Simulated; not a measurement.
System: Pb, space group Im-3m (No. 229).

Starting cell:
```xyz
1
Lattice="-2.0565 2.0565 2.0565 2.0565 -2.0565 2.0565 2.0565 2.0565 -2.0565" Properties=species:S:1:pos:R:3 pbc="T T T"
Pb    0.0000    0.0000    0.0000
```

Computed with an electronic-structure code: plane-wave DFT, scalar-relativistic PAW made under PBE with cores redone for the functional, no dispersion; the given relaxed cell is scaled uniformly, energy at zero smearing counts from the unscaled cell, pressure at the given Fermi-Dirac smearing is positive in compression. Level: BLYP, no spin polarisation.

```csv
setting,value
wave cutoff,420 eV
smearing width,0.1 eV
k mesh,12×12×12
```

V(given) is 34.79 Å³/atom.

Describe the result: the energy change per atom and pressure against V/V(given). The V/V(given) takes the values 0.88, 0.92, 0.96, 1.00, 1.04, 1.08, 1.12.

A third-order Birch–Murnaghan fit gives V0 = 34.93 Å³/atom, B0 = 31 GPa and B′ = 4.3. The energy change per atom is 65.12 meV at V/V(given) 0.88 and 37.02 meV at 1.12; the lowest computed point is at V/V(given) 1.00 (0.00 meV), in a single well. The pressure falls from 5.48 GPa at V/V(given) 0.88 to −2.64 GPa at 1.12, and changes sign near 1.00.

```csv
V/V(given),energy change per atom (meV),pressure (GPa)
0.88,65.12,5.48
0.92,27.59,3.28
0.96,7.00,1.52
1.00,0.00,0.12
1.04,3.99,-1.01
1.08,16.91,-1.92
1.12,37.02,-2.64
```

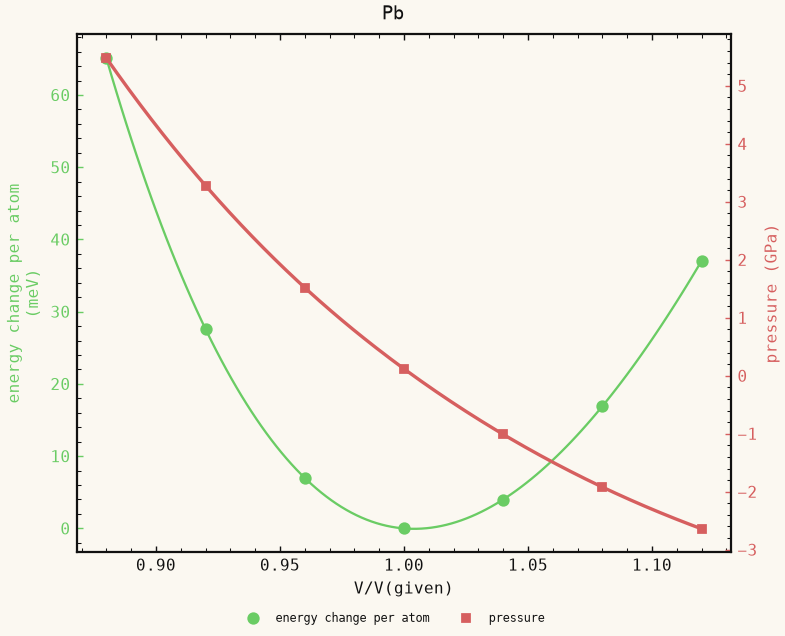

Run times: 7 timed runs behind this (BLYP equation of state) took 0.67 to 1.1 s of wall time each (median 0.76 s), on 2 threads of Arm Neoverse V2. The hosts were shared with other jobs. The program was a development build.
